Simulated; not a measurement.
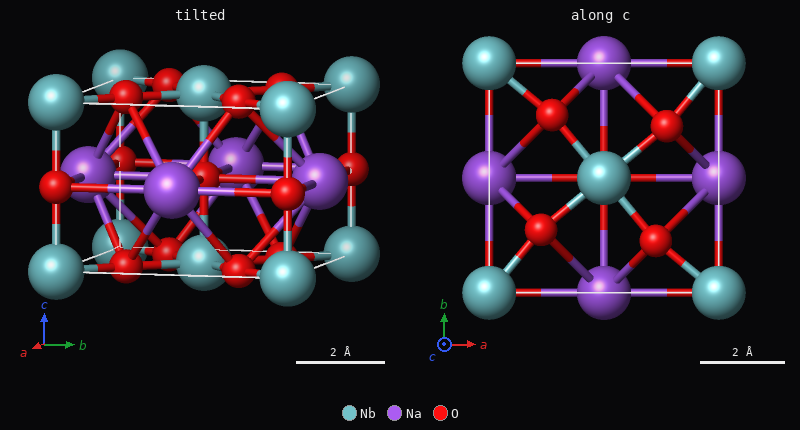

We look at a ball-and-stick model of the crystal slightly off an axis and along the c axis. The edges of the conventional unit cell are marked. Cell: a = 5.50 Å, b = 5.50 Å, c = 3.90 Å, α = 90.00°, β = 90.00°, γ = 90.00°.

Shown is a generated cell, made by putting these elements into a known structure type (the compound may or may not exist in this form), as it stood before any relaxation. A calculation with the program used it as input.

Q: Explain the picture.

A: The stoichiometry is NaNbO₃. The symmetry is that of P4/mbm (No. 127), on a primitive tetragonal lattice. There are 10 atoms in the cell: 2 Na, 2 Nb, 6 O. Nb is coordinated by six O in an octahedral arrangement at about 1.9 Å. About every Na there are twelve O in a distorted cuboctahedral arrangement at about 2.6 to 2.9 Å. The neighbours of O are four Na and two Nb in a distorted octahedral arrangement (about 2.6 to 2.9 Å to Na, 2.0 Å to Nb). The bonds build a three-dimensional framework.

The numbers come from an electronic-structure code, DFT, PAW plane waves, r2SCAN, using an energy cutoff of 500 eV, a 5×5×7 grid in reciprocal space, Fermi-Dirac smearing of 0.022 eV, no spin polarisation.

Q: What does the calculation say: metal or gapped?

A: A semiconductor at this level, with a gap of 2.24 eV on the k-mesh.

Q: Predict the Bader charges.

A: Na +0.90 e; Nb +2.93 e; O -1.28 e.

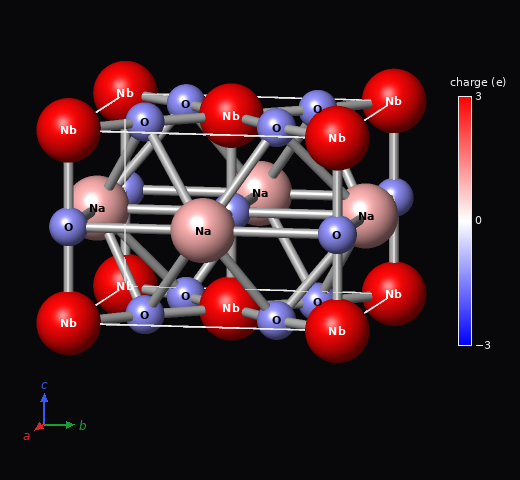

The atoms coloured by those charges. The run's cell of 10 atoms is drawn.

Q: Is the structure in equilibrium?

A: No. The largest force is 0.26 eV/Å, on O. The pressure is 7.9 GPa, so the cell would expand.

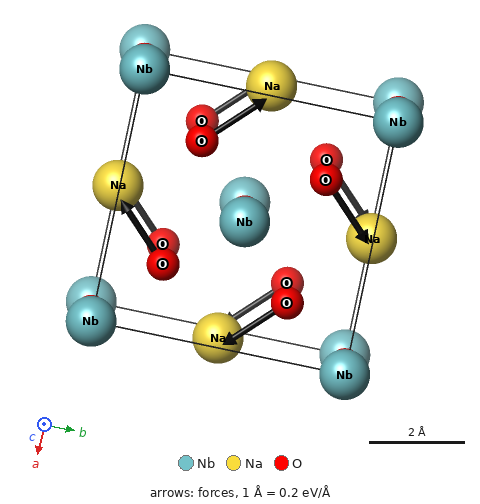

The forces as arrows. The run's cell of 10 atoms is drawn.

Cost: the run behind this (10 atoms in its input) took 99 s (wall time) on one thread (processor not recorded). The program was a development build.
